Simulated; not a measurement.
## HgSe: one change and its effect

System: HgSe (2 atoms in the cell).
Method of the first run: DFT, r2SCAN, plane waves, PAW, no spin polarisation.

The structure was built on a prototype by a generator. The geometry comes from this level: r2SCAN (a point of a series of strains). Text and figures count atoms from 1; the logs count them from 0 in places.

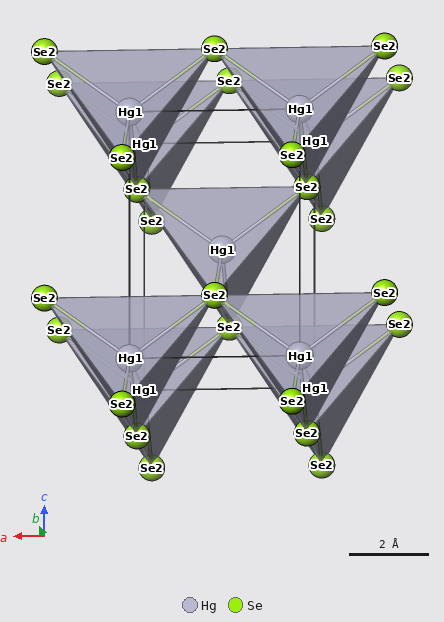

Fig. 1: The structure (polyhedral view of the cell 2 times as large as that of the calculation, set on its symmetry axes, seen at an oblique angle; polyhedra are completed across the faces of the cell; atoms are numbered from 1 in the order of the input).

## The input, the first run
```yaml
crystal:
  lattice:
    - [0.0, 3.092665094, 3.2154438983]
    - [3.092665094, 0.0, 3.2154438983]
    - [3.092665094, 3.092665094, 0.0]
  atoms:
    - { symbol: Hg, position: [0.0, 0.0, 0.0] }
    - { symbol: Se, position: [0.25, 0.25, 0.25] }
kpoints:
  mp_grid: { grid: [8, 8, 8] }
  band_path:
    path:
      - [0.0, 0.0, 0.0]
      - [-0.5, -0.5, 0.0]
      - [-0.375, -0.375, 0.25]
      - [-0.375, 0.0, 0.375]
      - [0.0, 0.0, 0.5]
      - [-0.5, -0.25, 0.25]
      - [-0.029948, -0.029948, 0.0]
    npoints: 1
hamiltonian:
  xc: r2scan
scf:
  occupations: { method: fermi_dirac, width: 0.02 }
  n_extra_bands: 4
output:
  forces: true
  stress: true
  eigenvalues: true
```

Command:
```bash
dft run input.yaml --threads 4 --pin off --max-ram 3686MiB --backend cpu --events-out ev --progress --plain --runs-dir out
```

Hardware: 4 threads of Arm Neoverse N1, 16 GiB of memory available, shared host.

## Output, shortened to warnings, some set-up lines, iterations and results (the first run)
```
Basis set: ecut = 500 eV, 1515 PW (Γ), exchange–correlation on 144×144×128 points (64 copies of the dense FFT grid, shifted against one another)
Symmetry: 8 space group operations
k-points: 59 of 512 (time reversal used)
Initial density: superposition of atomic densities (neutral atoms: chi_scale 0, normalization atom), corrected by the library's trained network
[...]
SCF iter   1: F=—  HF=-19306.439021 eV  |F-HF|=—  |Δ(HF+E_count)|=         —  Δρ=6.37e-3  dr2=1.54e-2  dr2_τ=2.10e-2  ethr=1.77e-3  ⟨swp⟩=6.1  Hψ=5763  notcnv=0
SCF iter   2: F=—  HF=-19306.440859 eV  |F-HF|=—  |Δ(HF+E_count)|=   1.84e-3  Δρ=2.78e-3  dr2=1.71e-3  dr2_τ=9.60e-4  ethr=4.27e-5  ⟨swp⟩=3.1  Hψ=3015  notcnv=0
SCF iter   3: F=—  HF=-19306.441111 eV  |F-HF|=—  |Δ(HF+E_count)|=   2.52e-4  Δρ=1.30e-3  dr2=3.58e-4  dr2_τ=5.71e-5  ethr=4.76e-6  ⟨swp⟩=2.0  Hψ=2006  notcnv=0
SCF iter   4: F=—  HF=-19306.441210 eV  |F-HF|=—  |Δ(HF+E_count)|=   9.83e-5  Δρ=2.13e-4  dr2=3.25e-5  dr2_τ=3.66e-6  ethr=9.95e-7  ⟨swp⟩=2.9  Hψ=2374  notcnv=0
SCF iter   5: F=—  HF=-19306.441201 eV  |F-HF|=—  |Δ(HF+E_count)|=   8.55e-6  Δρ=3.61e-5  dr2=2.95e-7  dr2_τ=3.35e-8  ethr=9.04e-8  ⟨swp⟩=2.0  Hψ=2125  notcnv=0
SCF iter   6: F=-19306.441201 eV  HF=-19306.441201 eV  |F-HF|=7.53e-9  |Δ(HF+E_count)|=   4.17e-7  Δρ=9.82e-6  dr2=2.54e-8  dr2_τ=4.45e-9  ethr=2.78e-10  ⟨swp⟩=5.9  Hψ=5813  …
SCF 1 converged in 6 iterations: F = -19306.441201 eV  dr2 = 2.54e-8
NSCF: frozen V_eff on 7 k-points
SCF converged after 6 iterations
Free energy (F): -19306.441201 eV
Harris-Foulkes:  -19306.441201 eV  (|F-HF|=7.53e-9)
Internal energy: -19306.441085 eV  (E = F + TS)
E sigma→0 (E₀):  -19306.441143 eV
Entropy (-TS):   -0.000117 eV (-0.058 meV/atom)
Fermi energy:    7.183309 eV
--- Per-component energies (eV) ---
  E_band       = -946.285817
  E_kinetic    = 719.758594
  E_local      = -5988.424490  (includes V_loc(G=0)·N_el)
  E_nonlocal   = -519.707192
  E_hartree    = 2731.935229
  E_xc         = -304.711093
  E_vxc        = -393.236855  (∫ρ·V_xc dr)
  E_paw        = -11896.914383  (= ΣΔE_a)
  E_vpaw       = -253.796664  (= ΣTr[D̂ρ^β])
  E_aug_tail   = 0.000176  (compensation charges beyond the density's cutoff)
  E_vtau       = 25.258061  (kinetic-family band-sum trace: ∫τ·v_τ [+ j·A + Jᵃ·Aᵃ] dr)
  E_ewald      = -4046.464227
  E_core_change = -1.913698  (= ΣΔE_core)
  E_smearing   = -0.000117  (= −TS)
  E_closure    = -0.000000  (closes the sum)
  Σ components = -19306.441201   (vs F -19306.441201, Δ=0.00e0)
--- Forces (eV/Å), atoms counted from 1 ---
  atom   1  Hg     0.00000000     0.00000000     0.00000000
  atom   2  Se    -0.00000000    -0.00000000    -0.00000000
  max |Σ_I F_I| component: 4.16e-17 eV/Å
--- Stress (GPa, compression-positive) ---
       -1.617520       0.000000       0.000000
        0.000000      -1.617520       0.000000
       -0.000000       0.000000      -2.270448
  P = ⅓ Tr σ = -1.8352 GPa (-18.352 kbar)
```

The second run used a changed input.

## The two runs side by side

```csv
quantity,the first run,the second run
outcome,converged,converged
free energy per atom (eV),−9653.2206,−9641.4777
gap on the mesh (eV),0.00,0.00
pressure (GPa),−1.84,−0.14
largest force (eV/Å),0.000,0.000
SCF iterations,6,6
irreducible k-points,59,59
plane waves at Γ,1515,1211
wall time (shared host),10 s,3.9 s
```

Which change of the input explains these differences?

The change (lines with − go, lines with + come):
```diff
-  xc: r2scan
+  xc: pbe
```

The total energies belong to different methods, so their difference says nothing on which is more stable or more accurate. The pressure goes from −1.84 to −0.14 GPa. The functional changes from r2SCAN to PBE. The number of SCF iterations is the same. The default cutoff goes from 500 to 420 eV with the change. The plane waves at Γ go from 1515 to 1211. On the same kind of shared host the second run took about 0.38 times as long.

## Output, shortened to warnings, some set-up lines, iterations and results (the second run)
```
Basis set: ecut = 420 eV, 1211 PW (Γ), exchange–correlation on 60×60×60 points (8 copies of the dense FFT grid, shifted against one another)
Symmetry: 8 space group operations
k-points: 59 of 512 (time reversal used)
Initial density: superposition of atomic densities (neutral atoms: chi_scale 0, normalization atom), corrected by the library's trained network
[...]
SCF iter   1: F=—  HF=-19282.954754 eV  |F-HF|=—  |Δ(HF+E_count)|=         —  Δρ=1.38e-3  dr2=2.19e-3  ethr=1.77e-3  ⟨swp⟩=6.0  Hψ=5697  notcnv=0
SCF iter   2: F=—  HF=-19282.955348 eV  |F-HF|=—  |Δ(HF+E_count)|=   5.94e-4  Δρ=5.67e-4  dr2=2.36e-4  ethr=6.10e-6  ⟨swp⟩=2.0  Hψ=2537  notcnv=0
SCF iter   3: F=—  HF=-19282.955389 eV  |F-HF|=—  |Δ(HF+E_count)|=   4.14e-5  Δρ=2.48e-4  dr2=3.87e-5  ethr=6.56e-7  ⟨swp⟩=2.2  Hψ=2235  notcnv=0
SCF iter   4: F=—  HF=-19282.955458 eV  |F-HF|=—  |Δ(HF+E_count)|=   6.89e-5  Δρ=9.30e-5  dr2=5.86e-6  ethr=1.07e-7  ⟨swp⟩=2.0  Hψ=1815  notcnv=0
SCF iter   5: F=—  HF=-19282.955471 eV  |F-HF|=—  |Δ(HF+E_count)|=   1.30e-5  Δρ=1.61e-5  dr2=1.51e-7  ethr=1.63e-8  ⟨swp⟩=2.0  Hψ=1831  notcnv=0
SCF iter   6: F=-19282.955472 eV  HF=-19282.955472 eV  |F-HF|=3.99e-8  |Δ(HF+E_count)|=   5.60e-7  Δρ=4.99e-6  dr2=1.09e-8  ethr=2.78e-10  ⟨swp⟩=6.2  Hψ=5572  notcnv=0
SCF 1 converged in 6 iterations: F = -19282.955472 eV  dr2 = 1.09e-8
NSCF: frozen V_eff on 7 k-points
SCF converged after 6 iterations
Free energy (F): -19282.955472 eV
Harris-Foulkes:  -19282.955472 eV  (|F-HF|=3.99e-8)
Internal energy: -19282.955354 eV  (E = F + TS)
E sigma→0 (E₀):  -19282.955413 eV
Entropy (-TS):   -0.000118 eV (-0.059 meV/atom)
Fermi energy:    7.477396 eV
--- Per-component energies (eV) ---
  E_band       = -909.800585
  E_kinetic    = 720.117288
  E_local      = -5983.581251  (includes V_loc(G=0)·N_el)
  E_nonlocal   = -522.160703
  E_hartree    = 2728.526697
  E_xc         = -323.421922
  E_vxc        = -358.840160  (∫ρ·V_xc dr)
  E_paw        = -11855.971565  (= ΣΔE_a)
  E_vpaw       = -222.390147  (= ΣTr[D̂ρ^β])
  E_aug_tail   = 0.000328  (compensation charges beyond the density's cutoff)
  E_ewald      = -4046.464227
  E_smearing   = -0.000118  (= −TS)
  E_closure    = -0.000000  (closes the sum)
  Σ components = -19282.955472   (vs F -19282.955472, Δ=0.00e0)
--- Forces (eV/Å), atoms counted from 1 ---
  atom   1  Hg     0.00000000     0.00000000    -0.00000000
  atom   2  Se    -0.00000000     0.00000000    -0.00000000
  max |Σ_I F_I| component: 4.16e-17 eV/Å
--- Stress (GPa, compression-positive) ---
        0.059147      -0.000000       0.000000
       -0.000000       0.059147       0.000000
       -0.000000       0.000000      -0.549071
  P = ⅓ Tr σ = -0.1436 GPa (-1.436 kbar)
```

For both runs: Spin–orbit coupling is left out, which matters for Hg.
